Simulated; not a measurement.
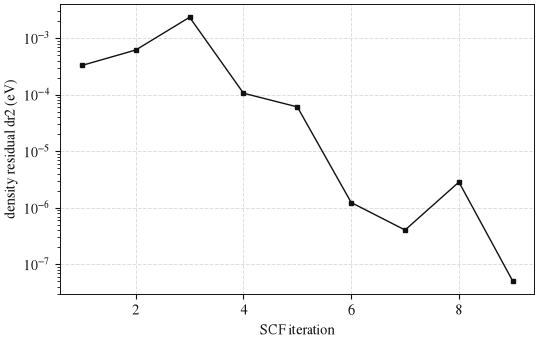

The plot shows the SCF iterations of a calculation: density residual dr2. The starting density is a sum of atomic densities corrected by a trained network, so the first residual is already small.

HfCo (2 atoms in the cell), run with an electronic-structure code.

```
crystal:
  lattice:
    - [3.313804, 0.0, 0.0]
    - [0.0, 3.313804, 0.0]
    - [0.0, 0.0, 3.313804]
  atoms:
    - { symbol: Co, position: [0.0, 0.0, 0.0] }
    - { symbol: Hf, position: [0.5, 0.5, 0.5] }
  symmetry: { tolerance: 0.0003 }
kpoints:
  mp_grid: { grid: [5, 5, 5], shift: [0, 0, 0] }
magnetization:
  spin_polarized: false
scf:
  occupations: { method: tetrahedron_uncorrected }
hamiltonian:
  pseudopotentials: { kind: paw }
  xc: pbe
basis:
  ecutwfc: 420
output:
  forces: true
  stress: true
  eigenvalues: true
```

Command:
```bash
dft run input.yaml --threads 1 --pin off --max-ram 2560MiB --backend cpu --events-out ev --progress --plain --runs-dir out
```

Question: Did the calculation converge?

Answer: It converged, after 9 iterations. The residual falls unevenly and jumps up by a factor of two or more twice on the way down.

The run behind this (2 atoms in its input) took 1.6 s (wall time) on one thread of Intel Xeon Platinum 8259CL (Skylake/Cascade Lake). The host was shared, and the program was a development build.
